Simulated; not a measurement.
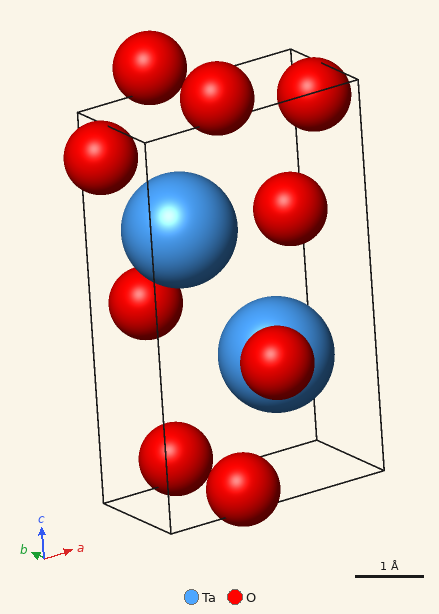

A spheres-only rendering, viewed slightly off an axis. Lines trace the edges of the simulation cell.

```
CELL_PARAMETERS angstrom
2.59173 2.33299 -0.00679
2.57577 -2.31525 0.00044
1.81479 0.01476 -5.49486
ATOMIC_POSITIONS crystal
Ta 0.19713 0.21719 0.72863
Ta 0.77536 0.78483 0.27217
O 0.35465 0.02818 0.05417
O 0.98592 0.64208 0.91414
O 0.77023 0.40413 0.67487
O 0.60257 0.20195 0.32422
O 0.18964 0.78034 0.49917
```

Setup: unnamed code, DFT, PAW plane waves, BLYP; a basis cut at 420 eV, k-points on a 5×5×4 grid, Fermi-Dirac smearing of 0.1 eV, no spin polarisation. The pressure of the cell is 72 GPa.

**What charge does Bader's analysis assign to each element?**

Ta +2.83 to +2.86 e; O -1.22 to -1.06 e.

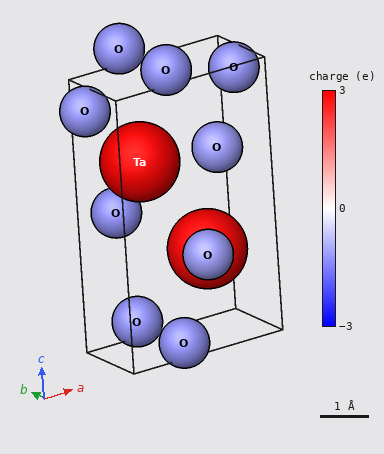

The atoms coloured by those charges.

The model is a known structure type with the cell strained and the atoms shaken on purpose; its atoms and cell weren't optimised. A calculation with the program used it as input.

At this level of theory the cell isn't at rest (compressed, at 72 GPa and force components up to 13.6 eV/Å), so its distances can differ from those at equilibrium, the more so the softer the solid.

The run behind this (7 atoms in its input) took 82 s of wall time on 2 threads (processor not recorded). The program was a development build.
